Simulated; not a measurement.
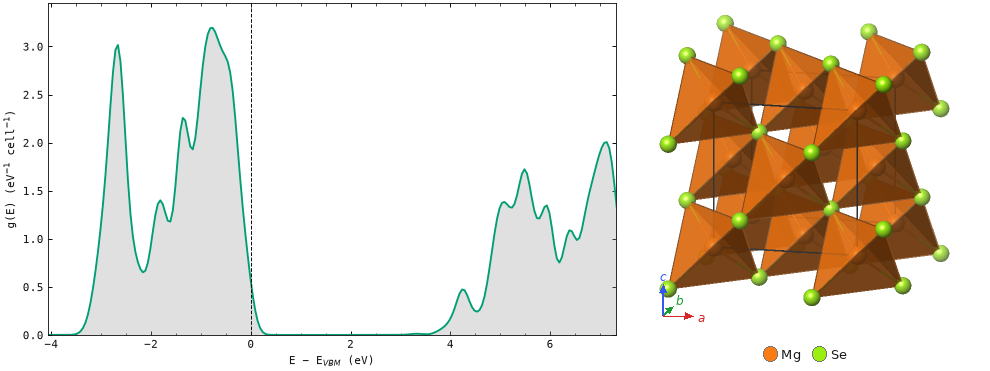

Density of states of MgSe, space group F-43m (No. 216), 2 atoms in the cell, zincblende type, beside the structure. Level of theory: DFT, r2SCAN+rVV10, plane waves, PAW, no spin polarisation, 8×8×8 k mesh, 500 eV cutoff, Fermi-Dirac smearing of 0.03 eV. Energies are counted from the top of the valence band. The curve is built from the levels of the k mesh with Gaussians 0.3 eV wide, which also blur the band edges.

There is a gap; over the k points computed it is 3.31 eV (direct among those points). The upper group of valence states starts about 3.3 eV under the valence-band top, with a gap beneath it; it holds about 6 electrons a cell.

The r2SCAN+rVV10 single point behind this (2 atoms in its input) needed 3.6 s on 2 threads of Intel Xeon 6975P-C (Granite Rapids), with a peak memory of 0.58 GiB. The host was shared with other jobs. The program was a development build.
